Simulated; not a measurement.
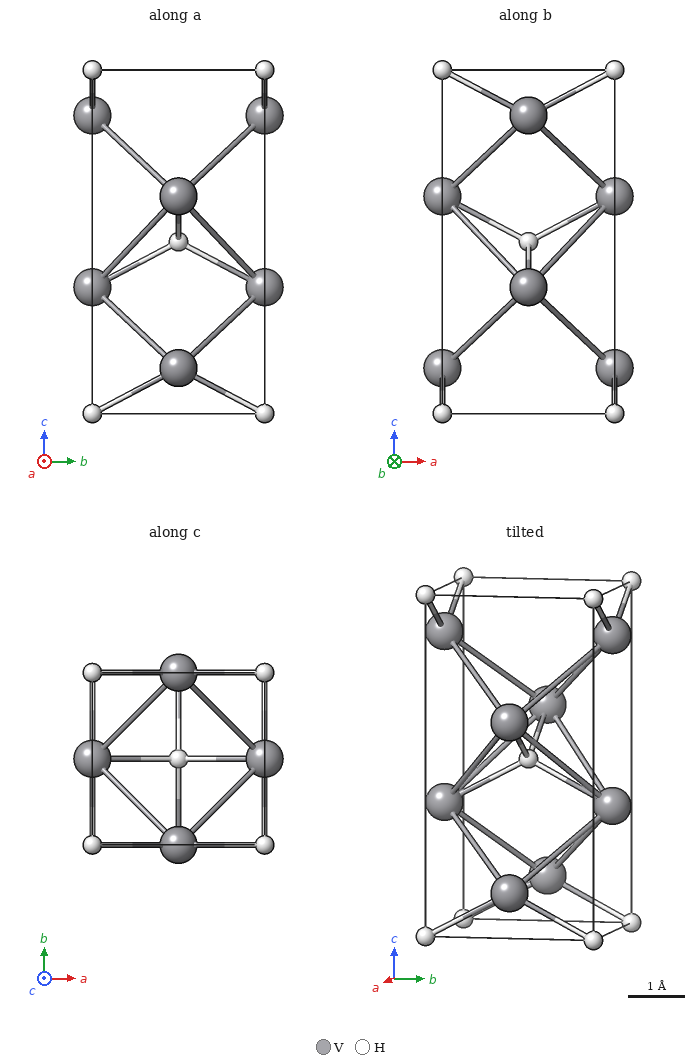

Drawn in the ball-and-stick manner and seen along the a axis, along the b axis, along the c axis and slightly off an axis. The frame is the conventional unit cell; atoms at its boundary are shown with their periodic copies.

Lattice parameters: a = 3.0963 Å, b = 3.0963 Å, c = 6.1758 Å, α = 90.000°, β = 90.000°, γ = 90.000°.

Give the structure in the form of a CIF with its space group and independent sites, with free fractional coordinates to two decimals.

```cif
data_structure
_symmetry_space_group_name_H-M 'P 42/n m c :1'
_symmetry_Int_Tables_number 137
_cell_length_a 3.0963
_cell_length_b 3.0963
_cell_length_c 6.1758
_cell_angle_alpha 90.000
_cell_angle_beta 90.000
_cell_angle_gamma 90.000
_cell_volume 59.21
loop_
_atom_site_label
_atom_site_type_symbol
_atom_site_symmetry_multiplicity
_atom_site_Wyckoff_symbol
_atom_site_fract_x
_atom_site_fract_y
_atom_site_fract_z
_atom_site_occupancy
V1 V 4 d 0.00 0.50 0.13 1
H1 H 2 a 0.00 0.00 0.00 1
```

It goes back to a structure type filled with these elements by a generator (whether the compound takes this form wasn't checked). What is shown is the relaxed result from DFT PBE, scalar-relativistic, plane waves, PAW.

Time and hardware: the PBE cell relaxation behind this (6 atoms in its input) needed 34 s (wall time) on one thread of Intel Xeon Platinum 8488C (Sapphire Rapids), with a peak memory of 0.5 GiB. The command was `dft run input.yaml --threads 1 --pin off --max-ram 2560MiB --backend cpu --events-out ev --progress --plain --runs-dir out`. The host was shared with other jobs. The program was a development build.
